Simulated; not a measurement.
System: YCoO₃, space group Pm-3m, 5 atoms in the cell.

```xyz
5
Lattice="3.8234 0.0000 0.0000 0.0000 3.8234 0.0000 0.0000 0.0000 3.8234" Properties=species:S:1:pos:R:3 pbc="T T T"
Co    0.0000    0.0000    0.0000
O     1.9117    0.0000    0.0000
O     0.0000    1.9117    0.0000
O     0.0000    0.0000    1.9117
Y     1.9117    1.9117    1.9117
```

DFT with r2SCAN, PAW plane waves, Ueff = 6.92 eV on Co d, spin-polarised, 6×6×6 k mesh, Fermi-Dirac smearing of 0.062 eV.

What Bader charges does it give?

The Bader charges are Y +2.29 e, Co +1.58 e and O −1.29 e. Summed over the cell, Y gives up most (2.3 e) and O takes most (3.9 e). Y has the largest basins, 13.6 Å³ on average, and Co the smallest, 6.8 Å³.

The structure was built from a prototype or by substitution, so it need not be a known phase.

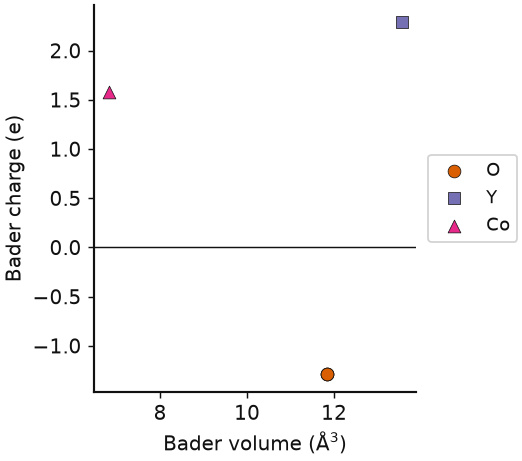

Bader charges of the atoms (positive: electrons lost), against the volumes of their basins.

Time and hardware: the run behind this (5 atoms in its input) took 2 min of wall time on one thread (processor not recorded). The program was a development build.
